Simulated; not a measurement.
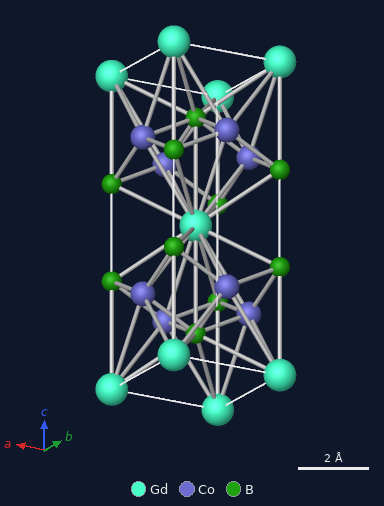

Crystal structure, ball-and-stick style, seen from a general direction. Lines trace the edges of the conventional unit cell.

Bonds shown: B–Co up to 2.51 Å, B–Gd up to 3.64 Å, Co–Gd up to 3.36 Å (cut-off distances).

### What ratio of elements does the structure have?

GdCo2B2. The cell holds 2 Gd, 4 Co, 4 B, counting shared atoms by their share.

### Give the coordination environment of Gd.

Ten B and eight Co (about 2.9 to 3.3 Å to B, 3.0 Å to Co). Some metal-metal contacts may not be counted.

### In how many dimensions do the bonds extend?

The bonds build a three-dimensional framework.

It goes back to a structure type known for this compound. Earlier steps of the study may have refined or changed the cell and positions. It was run through an electronic-structure code as a DFT input.

The r2SCAN single point behind this (5 atoms in its input) took 64 s on 4 threads of Arm Neoverse V2, with a peak memory of 1.2 GiB. The host was shared with other jobs. The program was a development build.
